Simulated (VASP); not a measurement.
# Two runs on Ir

System: Ir (2 atoms in the cell).
Method of run A: Kohn-Sham DFT of a periodic cell, PBE, VASP PAW PBE potentials, recommended, no spin polarisation (VASP 6.6.1).

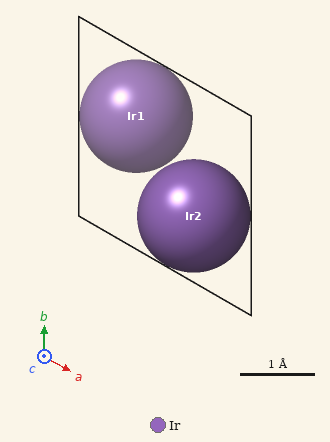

The structure as given in the input (spheres-only view of the cell of the calculation, along the c axis; atoms are numbered from 1 in the order of the input).

### INCAR, run A
```
PREC = Accurate
ENCUT = 600
EDIFF = 1E-7
ISMEAR = 0
SIGMA = 0.1
LREAL = False
LASPH = True
NELM = 80
ALGO = Normal
ISIF = 3
LWAVE = False
LCHARG = False
GGA = PE
IBRION = 2
NSW = 90
EDIFFG = -0.005
```

### KPOINTS, run A
```
Automatic mesh
0
Gamma
  18 18 10
```

### POSCAR, run A
```
Ir
1.0
    2.7181147100      0.0000000000      0.0000000000
   -1.3590573500      2.3539563900      0.0000000000
    0.0000000000      0.0000000000      4.4386813200
Ir
2
Direct
    0.3333333300      0.6666666700      0.2500000000
    0.6666666700      0.3333333300      0.7500000000
```

Command:
```bash
cat potpaw_PBE.64/Ir/POTCAR > POTCAR
mpirun -np 1 vasp_std > vasp.out
```

Hardware: 1 thread of Intel Xeon (Sapphire Rapids), 360 GiB of memory available, shared host.

### OSZICAR and lines of OUTCAR (run A)
```
N       E                     dE             d eps       ncg     rms          rms(c)
DAV:   1     0.166040234279E+03    0.16604E+03   -0.94451E+03  5772   0.156E+03
DAV:   2    -0.113776328463E+02   -0.17742E+03   -0.16407E+03  5927   0.387E+02
DAV:   3    -0.184806865869E+02   -0.71031E+01   -0.66308E+01  6993   0.866E+01
DAV:   4    -0.186157558968E+02   -0.13507E+00   -0.13373E+00  6280   0.111E+01
DAV:   5    -0.186181281635E+02   -0.23723E-02   -0.23705E-02  7077   0.140E+00    0.219E+01
DAV:   6    -0.177219216572E+02    0.89621E+00   -0.14111E+00  6712   0.167E+01    0.918E+00
DAV:   7    -0.175467558530E+02    0.17517E+00   -0.48100E-01  7081   0.937E+00    0.203E+00
[...]
DAV:   4    -0.175591172562E+02    0.11741E-05   -0.47613E-06  6052   0.249E-02    0.211E-03
DAV:   5    -0.175591172684E+02   -0.12179E-07   -0.32506E-07  5777   0.662E-03
   8 F= -.17559117E+02 E0= -.17553790E+02  d E =0.566264E-04
       N       E                     dE             d eps       ncg     rms          rms(c)
DAV:   1    -0.175593850356E+02   -0.26778E-03   -0.71474E-03  5842   0.128E+00    0.125E-01
DAV:   2    -0.175591977311E+02    0.18730E-03   -0.35779E-04  6197   0.265E-01    0.446E-02
DAV:   3    -0.175591794136E+02    0.18317E-04   -0.69245E-05  7215   0.108E-01    0.155E-02
DAV:   4    -0.175591807727E+02   -0.13590E-05   -0.27264E-06  6037   0.187E-02    0.167E-03
DAV:   5    -0.175591807018E+02    0.70858E-07   -0.16313E-07  4164   0.498E-03
   9 F= -.17559181E+02 E0= -.17553866E+02  d E =-.680707E-05
[... from OUTCAR:]
  free energy    TOTEN  =       -17.55918070 eV
  energy without entropy =      -17.54855103  energy(sigma->0) =      -17.55386587
 E-fermi :  10.0070     XC(G=0): -13.8063     alpha+bet :-15.2292
  free  energy   TOTEN  =       -17.5591807018 eV
  energy  without entropy=      -17.5485510306  energy(sigma->0) =      -17.55386587
```

The input of run B differs as follows (lines with − go, lines with + come):
```diff
+IVDW = 12
```

What does this change do to the results?

The total energies belong to different models, so their difference says nothing on which is more stable or more accurate. The volume per atom goes from 14.59 to 14.25 Å³. The SCF takes 39 iterations over all geometry steps against 62. On the same kind of shared host run B took about 0.69 times as long.

### OSZICAR and lines of OUTCAR (run B)
```
N       E                     dE             d eps       ncg     rms          rms(c)
DAV:   1     0.166040234279E+03    0.16604E+03   -0.94451E+03  5772   0.156E+03
DAV:   2    -0.113776328463E+02   -0.17742E+03   -0.16407E+03  5927   0.387E+02
DAV:   3    -0.184806865869E+02   -0.71031E+01   -0.66308E+01  6993   0.866E+01
DAV:   4    -0.186157558968E+02   -0.13507E+00   -0.13373E+00  6280   0.111E+01
DAV:   5    -0.186181281635E+02   -0.23723E-02   -0.23705E-02  7077   0.140E+00    0.219E+01
DAV:   6    -0.177219216572E+02    0.89621E+00   -0.14111E+00  6712   0.167E+01    0.918E+00
DAV:   7    -0.175467558530E+02    0.17517E+00   -0.48100E-01  7081   0.937E+00    0.203E+00
[...]
DAV:   6    -0.175381446366E+02   -0.98442E-07   -0.42529E-07  5797   0.925E-03
   4 F= -.19000277E+02 E0= -.18995220E+02  d E =0.163376E-03
       N       E                     dE             d eps       ncg     rms          rms(c)
DAV:   1    -0.175430696199E+02   -0.49251E-02   -0.78545E-02  6112   0.283E+00    0.248E-01
DAV:   2    -0.175420293537E+02    0.10403E-02   -0.14092E-03  7010   0.494E-01    0.103E-01
DAV:   3    -0.175417789951E+02    0.25036E-03   -0.52085E-04  6878   0.259E-01    0.325E-02
DAV:   4    -0.175417741266E+02    0.48685E-05   -0.42161E-05  6212   0.895E-02    0.821E-03
DAV:   5    -0.175417735383E+02    0.58831E-06   -0.26095E-06  7248   0.198E-02    0.327E-03
DAV:   6    -0.175417735316E+02    0.66193E-08   -0.11032E-07  3187   0.503E-03
   5 F= -.19000825E+02 E0= -.18995716E+02  d E =-.384454E-03
[... from OUTCAR:]
  energy without entropy =      -17.53155523  energy(sigma->0) =      -17.53666438
 E-fermi :  10.4097     XC(G=0): -13.9442     alpha+bet :-15.5871
  external pressure =        0.03 kB  Pullay stress =        0.00 kB
  free  energy   TOTEN  =       -19.0008249419 eV
  energy  without entropy=      -18.9906066440  energy(sigma->0) =      -18.99571579
```

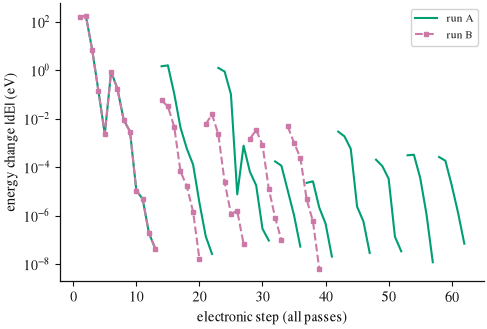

Convergence of the two runs: energy change |dE| against the electronic step. A break in a curve parts two SCF passes. Run A takes 62 steps in all, and run B takes 39.

### The two runs side by side

| quantity | run A | run B |
| --- | --- | --- |
| outcome | converged | converged |
| free energy per atom (eV) | −8.7796 | −9.5004 |
| energy per atom, smearing taken to zero (eV) | −8.7769 | −9.4979 |
| gap on the mesh (eV) | 0.00 | 0.00 |
| pressure (GPa) | 0.02 | 0.00 |
| volume per atom (Å³) | 14.59 | 14.25 |
| largest force (eV/Å) | 0.000 | 0.000 |
| SCF iterations | 62 | 39 |
| irreducible k-points | 222 | 222 |

For both runs: Spin–orbit coupling is left out, which matters for Ir.

Wall time of the runs with 2 atoms in the input: PBE+D3(BJ) cell relaxation, 3.6 min; PBE cell relaxation, 5.2 min. They ran on one MPI rank of Intel Xeon Platinum 8488C (Sapphire Rapids). Each time covers all that its run computed. The machines were shared with other jobs, which can slow a run.
